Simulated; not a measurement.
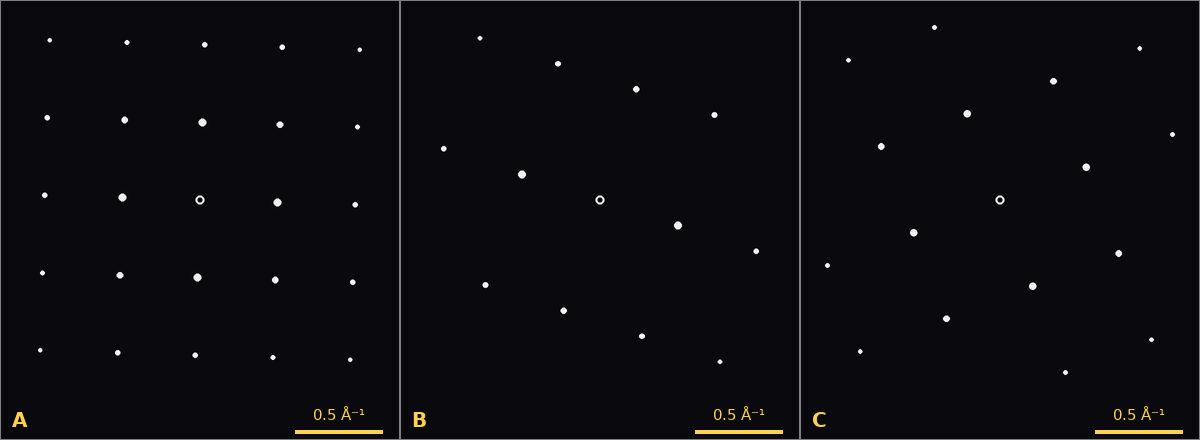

Kinematic electron diffraction patterns (200 kV, B = 0.5 Å², same scale, each along a low-index zone) of three structures of composition W, each relaxed at zero pressure with the program, DFT r2SCAN, scalar-relativistic, plane waves, PAW.

The structures (standard cells):
1. R-3m (No. 166), a = 2.986 Å, c = 6.347 Å (hexagonal axes), 3 atoms; generated start, possibly hypothetical
2. I4/mmm (No. 139), a = 2.667 Å, c = 4.575 Å, 2 atoms; generated start, possibly hypothetical
3. Im-3m (No. 229), a = 3.169 Å, 2 atoms; generated start, possibly hypothetical

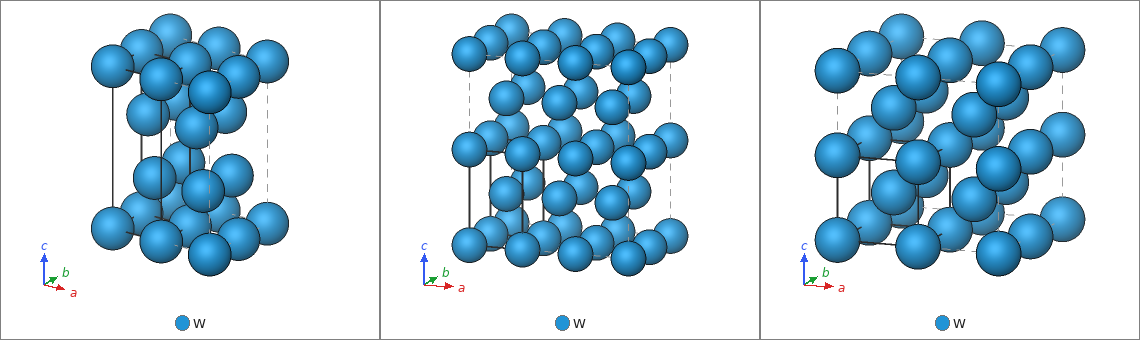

Drawings of the structures 1 to 3, from left to right (each may span several cells).

Which pattern belongs to which structure, and along which zone?

A is structure 3 along [001] or an equivalent direction: square net of 1 -1 0 at d = 2.24 Å and 1 1 0 at d = 2.24 Å, 90.0° apart. B is structure 1 along [210] or an equivalent direction: rectangular net of 0 0 3 at d = 2.12 Å and 1 -2 0 at d = 1.49 Å, 90.0° apart. C is structure 2 along [001]: square net of 1 -1 0 at d = 1.89 Å and 1 1 0 at d = 1.89 Å, 90.0° apart.

Rank the structures by their computed energy.

Structure 3 (Im-3m, 15.91 Å³ an atom) is the lowest of these; structure 2 (I4/mmm, 16.27 Å³ an atom) lies about 420 meV an atom higher; structure 1 (R-3m, 16.34 Å³ an atom) lies about 460 meV an atom higher. These are static energies at 0 K; other structures, not shown, may lie lower still.

Run times: 3 timed runs behind this (r2SCAN cell relaxation) took 47 s to 4.2 min of wall time each, on one thread (processor not recorded). The program was a development build.
